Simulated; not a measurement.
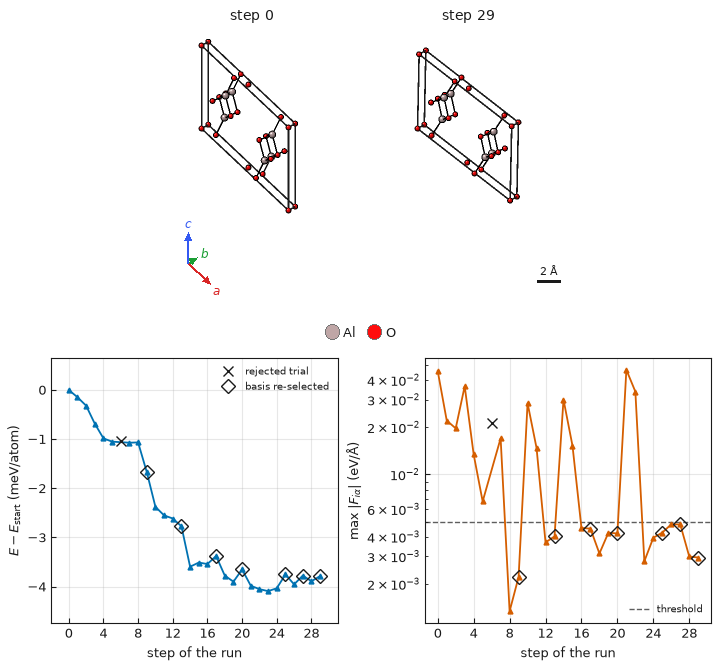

First and last geometry of a relaxation of solid Al₂O₅ (a generated structure, set up in C2/m), with the history of the run. Style: ball-and-stick. Shown: the conventional cell (2 times the calculation's cell), slightly off an axis. Lengths and directions refer to the drawn axes.

All numbers below come from an electronic-structure code, DFT PBE, scalar-relativistic, plane waves, PAW. Set-up: plane-wave cutoff 420 eV; k-point mesh 10 × 10 × 6; occupations gaussian; smearing width 0.02 eV; no spin polarisation; cell and atoms relaxed; force threshold 0.005 eV/Å; at most 80 steps.

Read the history and describe the run.

It converged. Over 21 accepted moves (29 points after the start) the energy falls by 3.8 meV per atom. The largest force component goes from 0.046 to 0.003 eV/Å. Pressure: 0.02 GPa at the start and 0.00 GPa at the end. The line search rejected the trial step at point 6 of the run, counted from 0. The SCF was repeated 7 times at an unchanged geometry on a basis and grid sized afresh for the cell, which shifted the energy by 0.6 meV per atom at most. The largest moves relative to the cell, 0.16 Å, are those of O atoms. By element the largest moves are O 0.16 Å, Al 0.10 Å. Cell: a 10.739 → 10.559 Å (−1.7 %), b 3.019 → 3.020 Å (0.0 %), c 7.497 → 6.715 Å (−10.4 %), β 132.2° → 125.4°. Volume −3.1 %. Near-neighbour distances that change, for instance: Al–O 1.791 → 1.783 Å, Al–O 1.778 → 1.772 Å. Among the angles between lasting bonds that change: O–Al–O 138.7° → 134.2°. The space group stays C2/m (No. 12).

Limits of the set-up: without a dispersion correction the spacing of layers or molecules that only dispersion holds together is unreliable.

Cost: the PBE cell relaxation behind this (7 atoms in its input) took 5.4 min of wall time on 4 threads of Intel Xeon at 2.5 GHz (Skylake/Cascade Lake), with a peak memory of 0.65 GiB. Launch command: `dft run input.yaml --threads 4 --pin off --max-ram 12288MiB --backend cpu --events-out ev --progress --plain --runs-dir out`. The host was shared, and the program was a development build.
